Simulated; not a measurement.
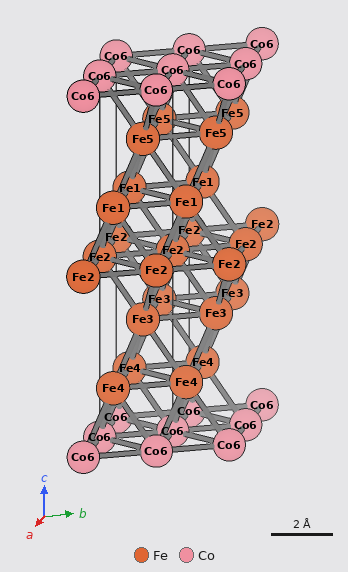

Crystalline Fe₅Co (a generated structure, set up in P-3m1) (coarse preliminary run), before the relaxation. A ball-and-stick model of the cell of the calculation, repeated 2 × 2 × 1 with one cell outlined, seen slightly off an axis.

Theory: DFT PBE, scalar-relativistic, plane waves, PAW.

Input file:
```yaml
crystal:
  lattice:
    - [2.5102928, 0.0, 0.0]
    - [-1.2551464, 2.17397733, 0.0]
    - [0.0, 0.0, 12.29787292]
  atoms:
    - { symbol: Fe, position: [0.66666667, 0.33333333, 0.66666667], spin: 4.0 }
    - { symbol: Fe, position: [0.0, 0.0, 0.5], spin: 4.0 }
    - { symbol: Fe, position: [0.33333333, 0.66666667, 0.33333333], spin: 4.0 }
    - { symbol: Fe, position: [0.66666667, 0.33333333, 0.16666667], spin: 4.0 }
    - { symbol: Fe, position: [0.33333333, 0.66666667, 0.83333333], spin: 4.0 }
    - { symbol: Co, position: [0.0, 0.0, 0.0], spin: 3.0 }
basis:
  ecutwfc: 420
kpoints:
  mp_grid: { grid: [6, 6, 2] }
hamiltonian:
  xc: pbe
scf:
  occupations: { method: gaussian, width: 0.1 }
  lower_state_search: "off"
output:
  forces: true
  stress: true
  eigenvalues: true
  populations: true
magnetization:
  spin_polarized: true
relax:
  adjacent_minimum: "off"
  f_tol: 0.04
  max_steps: 70
  cell: { stress_tol: 0.4 }
```

Command:
```bash
dft run input.yaml --threads 4 --pin off --max-ram 8192MiB --backend cpu --events-out ev --progress --plain --runs-dir out
```

**Predict the outcome.**

The largest moves relative to the cell, 0.068 Å, are those of Fe4 and Fe5. Fe5 goes along +c. Co stays in place. The volume changes by +5.7 %, with a = b 2.510 → 2.567 Å (+2.3 %), c 12.298 → 12.427 Å (+1.1 %). Some distances before and after: Fe1–Fe2 2.510 → 2.582 Å, Fe1–Fe1 2.510 → 2.567 Å, Co6–Co6 2.510 → 2.567 Å, Fe4–Co6 2.510 → 2.491 Å. The space group stays P-3m1 (No. 164). After 4 accepted moves (5 points after the start) the energy has fallen by 28.4 meV per atom. Largest force component: 0.49 eV/Å at the start, 0.0089 eV/Å at the end. Pressure: 9.27 GPa at the start and 0.08 GPa at the end. At 1 point the geometry stayed and the basis and grid were re-selected for the new cell (energy shift of 0.6 meV per atom at most each time).

Step by step:

| step | E − E(0), meV/atom | largest force component, eV/Å | pressure, GPa | volume, Å³/atom | note |
| --- | --- | --- | --- | --- | --- |
| 0 | 0.00 | 0.4876 | 9.27 | 11.186 |  |
| 1 | -19.18 | 0.2845 | 5.86 | 11.483 |  |
| 2 | -23.42 | 0.1583 | -3.95 | 12.093 |  |
| 3 | -27.70 | 0.0299 | -0.52 | 11.849 |  |
| 4 | -27.80 | 0.0094 | -0.03 | 11.818 |  |
| 5 | -28.44 | 0.0089 | 0.08 | 11.818 | same geometry, new basis |

The structure at the end:

```xyz
6
Lattice="2.5669 0.0000 0.0000 -1.2834 2.2230 0.0000 0.0000 0.0000 12.4271" Properties=species:S:1:pos:R:3 pbc="T T T"
Fe    1.2834    0.7410    8.3280
Fe    2.5669    0.0000    6.2135
Fe    0.0000    1.4820    4.0991
Fe    1.2834    0.7410    2.0028
Fe    0.0000    1.4820   10.4243
Co    2.5669    0.0000   12.4271
```

The end point in the same view:

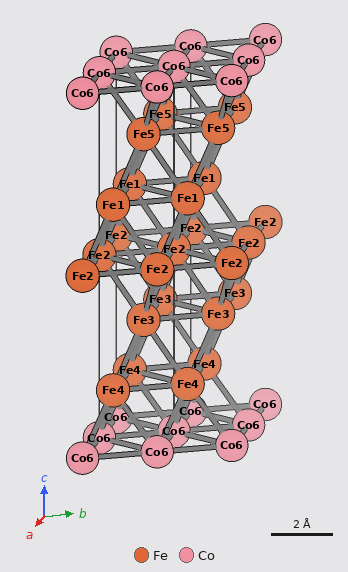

Limits of the set-up: the k-point mesh may be coarse for a cell with partly filled bands.

Run time: the PBE cell relaxation behind this (6 atoms in its input) needed 78 s of wall time on 4 threads of AMD EPYC (Zen 3), with a peak memory of 0.55 GiB. The host was shared, and the program was a development build.
